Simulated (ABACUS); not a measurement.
# GaAs (I4/mmm) in ABACUS: reference runs

Aim: a first look at GaAs with PBE, on the cell as given.

Everything below comes from runs of ABACUS 3.10.1. Logs are shortened: lines on timing, memory, paths and dates and some standing lists are left out, and cuts for length are marked.

## 1. Starting point

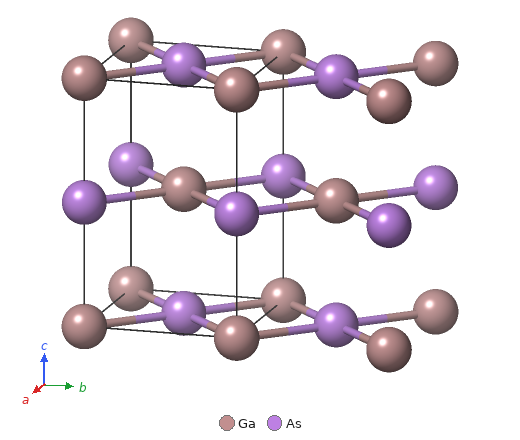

The structure, seen slightly off an axis (gallium pink, arsenic purple).

The cell was built by a generator and needn't be a form met in nature.

## 2. Single point, PBE

File INPUT:

```
INPUT_PARAMETERS
suffix              GaAs
calculation         scf
basis_type          pw
pseudo_dir          ./
symmetry            1
dft_functional      pbe
ecutwfc             84
pseudo_rcut         7
nspin               1
nbands              18
ks_solver           dav
smearing_method     fd
smearing_sigma      0.00367493
scf_thr             1e-08
scf_nmax            100
mixing_type         broyden
mixing_beta         0.7
cal_force           1
cal_stress          1
kpar                4
```

File STRU:

```
ATOMIC_SPECIES
Ga 69.7230 Ga.upf
As 74.9216 As.upf

LATTICE_CONSTANT
1.8897261246

LATTICE_VECTORS
-1.8807739600 1.8807739600 3.0258508800
1.8807739600 -1.8807739600 3.0258508800
1.8807739600 1.8807739600 -3.0258508800

ATOMIC_POSITIONS
Direct

Ga
0.0
1
0.0000000000 0.0000000000 0.0000000000 1 1 1

As
0.0
1
0.5000000000 0.5000000000 0.0000000000 1 1 1
```

File KPT:

```
K_POINTS
0
Gamma
10 10 10 0 0 0
```

Potentials or basis: PseudoDojo NC SR 0.4.1 PBE standard, plane waves.

Started as:

```sh
$ OMP_NUM_THREADS=1 mpirun -np 4 abacus > log
```

running log:

```text
ABACUS v3.10.1

               Atomic-orbital Based Ab-initio Computation at UStc

 ------------------------------------------------------------------------------------

 READING GENERAL INFORMATION
                           global_out_dir = OUT.GaAs/
                           global_in_card = INPUT
                               pseudo_dir = ./
                              orbital_dir =
                                    DSIZE = 4
                                    GSIZE = 1

 READING UNITCELL INFORMATION
                                    ntype = 2
                  lattice constant (Bohr) = 1.88973
              lattice constant (Angstrom) = 1

 READING ATOM TYPE 1
                               atom label = Ga
                      L=0, number of zeta = 1
                      L=1, number of zeta = 1
                      L=2, number of zeta = 1
             number of atom for this type = 1

 READING ATOM TYPE 2
                               atom label = As
                      L=0, number of zeta = 1
                      L=1, number of zeta = 1
                      L=2, number of zeta = 1
             number of atom for this type = 1

                        TOTAL ATOM NUMBER = 2
DIRECT COORDINATES
    atom                   x                   y                   z     mag                  vx                  vy                  vz
taud_Ga1            0.0000000000        0.0000000000        0.0000000000  0.0000        0.0000000000        0.0000000000        0.0000000000
taud_As1            0.5000000000        0.5000000000        0.0000000000  0.0000        0.0000000000        0.0000000000        0.0000000000

                          Volume (Bohr^3) = 288.92
                             Volume (A^3) = 42.8134

 Lattice vectors: (Cartesian coordinate: in unit of a_0)
             -1.88077            +1.88077            +3.02585
             +1.88077            -1.88077            +3.02585
             +1.88077            +1.88077            -3.02585
 Reciprocal vectors: (Cartesian coordinate: in unit of 2 pi/a_0)
                   +0           +0.265848           +0.165243
            +0.265848                  +0           +0.165243
            +0.265848           +0.265848                  +0
 The esolver type has been set to : ksdft_pw

                PAO radial cut off (Bohr) = 7

 Read in pseudopotential file is Ga.upf
                     pseudopotential type = NC
          exchange-correlation functional = PBE
                 nonlocal core correction = 1
                        valence electrons = 13
                                     lmax = 2
                           number of zeta = 3
                     number of projectors = 6
                           L of projector = 0
[... 5 lines left out ...]
                PAO radial cut off (Bohr) = 7

 Read in pseudopotential file is As.upf
                     pseudopotential type = NC
          exchange-correlation functional = PBE
                 nonlocal core correction = 1
                        valence electrons = 15
                                     lmax = 2
                           number of zeta = 3
                     number of projectors = 6
                           L of projector = 0
                           L of projector = 0
                           L of projector = 1
                           L of projector = 1
                           L of projector = 2
                           L of projector = 2
     initial pseudo atomic orbital number = 18

 SETUP THE ELECTRONS NUMBER
            electron number of element Ga = 13
      total electron number of element Ga = 13
            electron number of element As = 15
      total electron number of element As = 15
            AUTOSET number of electrons:  = 28
                           occupied bands = 14
                                   NBANDS = 18
                                   NLOCAL = 18

%%%%%%%%%%%%%%%%%%%%%%%%%%%%%%%%%%%%%%%%%%%%%%%%%%%%%%%%%%%%%%%%%%%%%%%%%%%%%%%%%%%%%%%%%%%%%%%%%%%%%%%%%%
 Warning: the number of valence electrons in pseudopotential > 3 for Ga: [Ar] 3d10 4s2 4p1
 Warning: the number of valence electrons in pseudopotential > 5 for As: [Ar] 3d10 4s2 4p3
 Pseudopotentials with additional electrons can yield (more) accurate outcomes, but may be less efficient.
 If you're confident that your chosen pseudopotential is appropriate, you can safely ignore this warning.
%%%%%%%%%%%%%%%%%%%%%%%%%%%%%%%%%%%%%%%%%%%%%%%%%%%%%%%%%%%%%%%%%%%%%%%%%%%%%%%%%%%%%%%%%%%%%%%%%%%%%%%%%%

 SETUP THE PLANE WAVE BASIS
 energy cutoff for charge/potential (unit:Ry) = 336
            fft grid for charge/potential = [ 45, 45, 45 ]
                        fft grid division = [ 1, 1, 1 ]
        big fft grid for charge/potential = [ 45, 45, 45 ]
                                     nbxx = 91125
                                     nrxx = 91125

 SETUP PLANE WAVES FOR CHARGE/POTENTIAL
                    number of plane waves = 30057
                         number of sticks = 1537

 PARALLEL PW FOR CHARGE/POTENTIAL
     PROC   COLUMNS(POT)             PW
        1           1537          30057
 --------------- sum -------------------
        1           1537          30057
                            number of |g| = 1834
                                  max |g| = 30.3839
                                  min |g| = 0

----------- Double Check Mixing Parameters Begin ------------
mixing_type: broyden
mixing_beta: 0.7
mixing_gg0: 1
mixing_gg0_min: 0.1
mixing_ndim: 8
----------- Double Check Mixing Parameters End ------------

 LATTICE VECTORS: (CARTESIAN COORDINATE: IN UNIT OF A0)
             -1.88077            +1.88077            +3.02585
             +1.88077            -1.88077            +3.02585
             +1.88077            +1.88077            -3.02585
                       right hand lattice = 1
                                   NORM_A = 4.0287
                                   NORM_B = 4.0287
                                   NORM_C = 4.0287
                           ALPHA (DEGREE) = 124.341
                           BETA  (DEGREE) = 124.341
                           GAMMA (DEGREE) = 82.6329

 The lattice vectors have been changed (STRU_SIMPLE.cif)

(for optimal symmetric configuration:)
                             BRAVAIS TYPE = 6
                     BRAVAIS LATTICE NAME = 06. Tetrogonal I (body-centered)
                                    ibrav = 6
                                    IBRAV = 6
                                  BRAVAIS = BODY CENTERED TETROGONAL CELL
                       LATTICE CONSTANT A = 3.76155
                                C/A RATIO = 1.60883
Original cell was already a primitive cell.
                        ROTATION MATRICES = 16
              PURE POINT GROUP OPERATIONS = 16
                   SPACE GROUP OPERATIONS = 16
                              POINT GROUP = D_4h
               POINT GROUP IN SPACE GROUP = D_4h

 SETUP K-POINTS
                                    nspin = 1
                   Input type of k points = Monkhorst-Pack(Gamma)
                                   nkstot = 1000
                       right hand lattice = 1
(for reciprocal lattice: )
                             BRAVAIS TYPE = 6
                     BRAVAIS LATTICE NAME = 06. Tetrogonal I (body-centered)
                                    ibrav = 6
                       right hand lattice = 1
(for k-lattice: )
                             BRAVAIS TYPE = 6
                     BRAVAIS LATTICE NAME = 06. Tetrogonal I (body-centered)
                                    ibrav = 6
                       right hand lattice = 1
                        ROTATION MATRICES = 16
                               nkstot_ibz = 102
K-POINTS REDUCTION ACCORDING TO SYMMETRY
     IBZ    DIRECT_X    DIRECT_Y    DIRECT_Z  WEIGHT  ibz2bz
       1  0.00000000  0.00000000  0.00000000  0.0010       0
       2 -0.10000000  0.00000000  0.10000000  0.0080       1
       3 -0.20000000  0.00000000  0.20000000  0.0080       2
       4 -0.30000000  0.00000000  0.30000000  0.0080       3
       5 -0.40000000  0.00000000  0.40000000  0.0080       4
       6  0.50000000  0.00000000  0.50000000  0.0040       5
[... 22 lines left out ...]
      29  0.50000000  0.40000000  0.10000000  0.0160      45
      30 -0.40000000  0.40000000  0.00000000  0.0040      46
[... 72 further k points ...]

                               nkstot now = 102
[... K-POINTS DIRECT COORDINATES: 102 rows ...]

           k-point number in this process = 26
       minimum distributed K point number = 25
[... stars of the k points ...]

[... K-POINTS CARTESIAN COORDINATES: 26 rows ...]

[... K-POINTS DIRECT COORDINATES: 26 rows ...]

 SETUP PLANE WAVES FOR WAVE FUNCTIONS
     energy cutoff for wavefunc (unit:Ry) = 84
              fft grid for wave functions = [ 45, 45, 45 ]
                    number of plane waves = 5215
                         number of sticks = 479

 PARALLEL PW FOR WAVE FUNCTIONS
     PROC   COLUMNS(POT)             PW
        1            479           5215
 --------------- sum -------------------
        1            479           5215

 SETUP NONLOCAL PSEUDOPOTENTIALS IN PLANE WAVE BASIS
 Ga non-local projectors:
 projector 1 L=0
 projector 2 L=0
 projector 3 L=1
 projector 4 L=1
 projector 5 L=2
 projector 6 L=2
 As non-local projectors:
 projector 1 L=0
 projector 2 L=0
 projector 3 L=1
 projector 4 L=1
 projector 5 L=2
 projector 6 L=2
      TOTAL NUMBER OF NONLOCAL PROJECTORS = 36

 Init Non-Local PseudoPotential table :
 Init Non-Local-Pseudopotential done.

                                     npwx = 3763

 Make real space PAO into reciprocal space.
       max mesh points in Pseudopotential = 701
     dq(describe PAO in reciprocal space) = 0.01
                                    max q = 1104

 number of pseudo atomic orbitals for Ga is 3
WARNING: norm of atomic wavefunction # 2 of atomic type Ga is 0.99965, renormalized
WARNING: norm of atomic wavefunction # 3 of atomic type Ga is 0.983935, renormalized

 number of pseudo atomic orbitals for As is 3
WARNING: norm of atomic wavefunction # 2 of atomic type As is 0.999979, renormalized
WARNING: norm of atomic wavefunction # 3 of atomic type As is 0.998412, renormalized

 -------------------------------------------
 SELF-CONSISTENT
 -------------------------------------------
                                 init_chg = atomic

 PW ALGORITHM --------------- ION=   1  ELEC=   1--------------------------------
 Notice: Threshold on eigenvalues was too large.
 hsover_error=0.28 > DRHO=0.0333841
 Origin diag ethr = 0.01
 New diag ethr = 0.000119229

 Density error is 0.0332992826693
                          Error Threshold = 0.000119229019434
----------------------------------------------------------
     Energy           Rydberg                 eV
----------------------------------------------------------
 E_KohnSham     -365.0647487938      -4966.9607225339
 E_Harris       -366.0625672103      -4980.5367385685
 E_Fermi        0.6910683211         9.4024668744
----------------------------------------------------------
[... 63 lines left out ...]
 Density error is 9.78648779355e-09
                          Error Threshold = 5.06107647238e-10
----------------------------------------------------------
     Energy           Rydberg                 eV
----------------------------------------------------------
 E_KohnSham     -365.0737092945      -4967.0826364007
 E_KS(sigma->0) -365.0734057020      -4967.0785058123
 E_Harris       -365.0736236606      -4967.0814712921
 E_band         -20.1965622904       -274.7883271614
 E_one_elec     -167.4116632881      -2277.7525323759
 E_Hartree      103.0855350910       1402.5506586172
 E_xc           -89.3150641223       -1215.1937892991
 E_Ewald        -211.4319097900      -2876.6787121661
 E_entropy(-TS) -0.0006071851        -0.0082611768
 E_descf        0.0000000000         0.0000000000
 E_exx          0.0000000000         0.0000000000
 E_Fermi        0.6969932310         9.4830794090
----------------------------------------------------------

 charge density convergence is achieved
 final etot is -4967.0826364 eV
 EFERMI = 9.483079409 eV

 STATE ENERGY(eV) AND OCCUPATIONS    NSPIN == 1
 1/26 kpoint (Cartesian) = 0.0000 0.0000 0.0000 (3761 pws)
       1       -25.8586     0.00200000
       2       -25.8544     0.00200000
       3       -25.8408     0.00200000
       4       -25.8408     0.00200000
       5       -25.8404     0.00200000
       6       -5.27565     0.00200000
[... 10 lines left out ...]
      17        16.1788    1.38788e-61
      18        17.2553    6.20417e-71
[... 83 lines left out ...]
       2       -25.8525     0.00800000
       3       -25.8409     0.00800000
       4       -25.8400     0.00800000
       5       -25.8393     0.00800000
       6       -5.29310     0.00800000
[... 10 lines left out ...]
      17        12.8907    2.01620e-32
      18        13.5433    4.33033e-38

[... levels at 20 further k points ...]

------------------------------------------------------------------------------------------
 TOTAL-FORCE (eV/Angstrom)
------------------------------------------------------------------------------------------
                       Ga1         0.0000000000         0.0000000000         0.0000000000
                       As1         0.0000000000         0.0000000000         0.0000000000
------------------------------------------------------------------------------------------

----------------------------------------------------------------
 TOTAL-STRESS (KBAR)
----------------------------------------------------------------
       -14.2035228637         0.0000000000         0.0000000000
         0.0000000000       -14.2035228637        -0.0000000000
        -0.0000000000        -0.0000000000       -72.1120466693
----------------------------------------------------------------
 TOTAL-PRESSURE: -33.506364 KBAR

 --------------------------------------------
 !FINAL_ETOT_IS -4967.0826364006552467 eV
 --------------------------------------------
```

Wall time 27 s (4 MPI ranks of Intel Xeon Platinum 8488C (Sapphire Rapids), shared host); peak memory 0.48 GiB.

What came out:

```yaml
Free_energy: -4967.0826 eV
Pressure: -3.4 GPa
Band_gap_on_the_k_mesh: none (metal or under the smearing width)
```

Levels at points of the mesh, in eV from the Fermi level:
```csv
k point,band 11,band 12,band 13,band 14,band 15,band 16
"(0.00, 0.00, 0.00)",-12.48,-0.70,-0.38,-0.38,0.81,5.00
"(0.50, 0.00, 0.50)",-10.54,-7.16,-0.18,0.56,1.88,3.36
"(0.50, 0.50, 0.00)",-9.50,-4.95,-3.98,-3.17,-1.60,3.77
"(0.50, 0.50, 0.50)",-10.60,-4.84,-2.72,-1.87,-1.87,4.23
```
